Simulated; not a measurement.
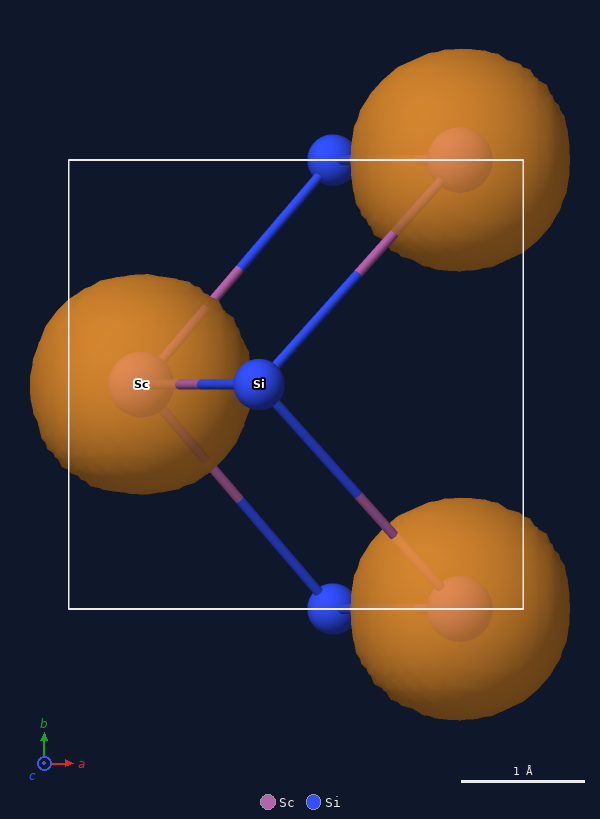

Figure. ScSi. Isosurface of the valence pseudo-density at 0.6 e/Å³ (orange), seen along the c axis. Sticks mark near contacts.

Space group Pm; started from the CrB prototype, which need not be the ambient phase; changed on purpose from its base cell (atom 1 (Sc) moved 0.08 A along x); not relaxed (largest force 0.7 eV/Å).

All numbers below come from an electronic-structure code, DFT PBE, scalar-relativistic, plane waves, PAW.

In a PAW calculation such maps are meaningful between the atoms, not at the nuclei.

### How is the density connected at this value?

At this value the density breaks into separate islands; it holds about 50 % of the electrons treated as valence (semicore included). It bridges none of the near contacts. It is pinched off along the sampled Si–Si (2.44 Å), Sc–Si (2.71 Å), Sc–Si (2.77 Å) and Sc–Si (2.83 Å) contacts. On the grid the lowest density along these lines, outside the cores, is 0.44 e/Å³ (Si–Si, 2.44 Å), 0.24 e/Å³ (Sc–Si, 2.71 Å), 0.22 e/Å³ (Sc–Si, 2.77 Å) and 0.2 e/Å³ (Sc–Si, 2.83 Å).

Run time: the PBE single point behind this (4 atoms in its input) took 25 s (wall time) on 2 threads of Arm Neoverse V2, with a peak memory of 0.6 GiB. The host was shared with other jobs. The program was a development build.
